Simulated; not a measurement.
Given this structure, the end point of a relaxation with DFT PBE, scalar-relativistic, plane waves, PAW; the starting structure was generated, so it need not be a known form of this composition, written in its standard cell:

```cif
data_structure
_symmetry_space_group_name_H-M 'P6_3mc'
_symmetry_Int_Tables_number 186
_cell_length_a 4.2066
_cell_length_b 4.2066
_cell_length_c 6.9031
_cell_angle_alpha 90.000
_cell_angle_beta 90.000
_cell_angle_gamma 120.000
_cell_volume 105.79
loop_
_atom_site_label
_atom_site_type_symbol
_atom_site_symmetry_multiplicity
_atom_site_Wyckoff_symbol
_atom_site_fract_x
_atom_site_fract_y
_atom_site_fract_z
_atom_site_occupancy
In1 In 2 b 0.33333 0.66667 0.00014 1
P1 P 2 b 0.33333 0.66667 0.37486 1
```

Q: Predict the [210] zone-axis pattern (200 kV, kinematic, B = 0.8 Å²).

A: The spots form a rectangular net whose two shortest vectors correspond to d = 3.45 Å and 2.10 Å, 90.0° apart. They are 0 0 2 and 1 -2 0. The pattern has symmetry 2mm. A glide plane extinguishes reflections such as 1 -2 -1, 1 -2 1, 1 -2 -3; a screw axis and a glide plane both extinguish reflections such as 0 0 1, 0 0 3, 0 0 5.

Strongest reflections with d > 0.80 Å, one of each family (|F|² from tabulated Gaussian fits of the electron scattering factors, times a small damping for the curvature of the Ewald sphere):

```csv
hkl,d (Å),I (strongest = 100)
0 0 2,3.452,100
1 -2 0,2.103,80
1 -2 2,1.796,32
2 -4 0,1.052,12
0 0 6,1.151,10
0 0 4,1.726,8
```

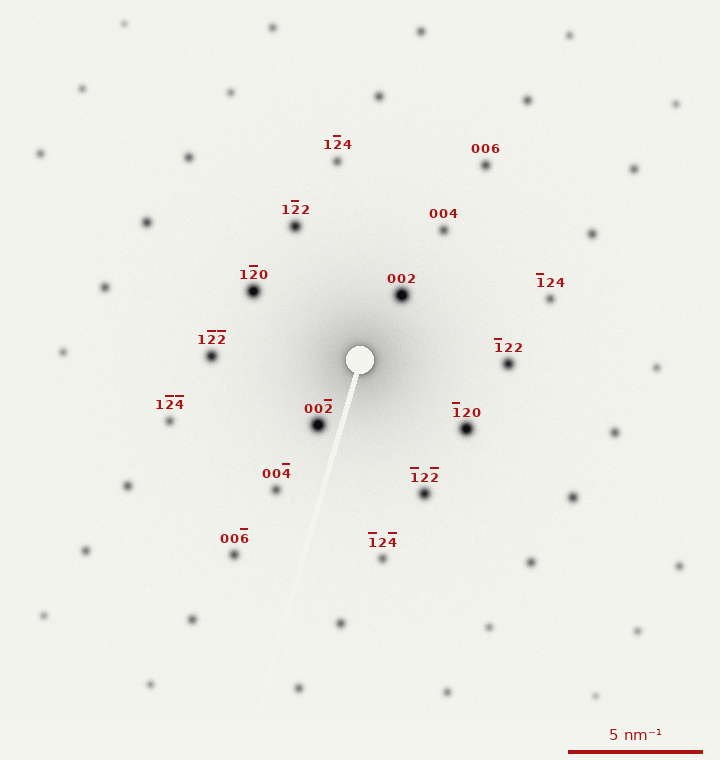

Calculated pattern, seen from the source side with [210] pointing towards the source.

The PBE cell relaxation behind this (4 atoms in its input) took 78 s of wall time on one thread of Arm Neoverse V1, with a peak memory of 0.41 GiB. The command was `dft run input.yaml --threads 1 --pin off --max-ram 2560MiB --backend cpu --events-out ev --progress --plain --runs-dir out`. The host was shared with other jobs. The program was a development build.
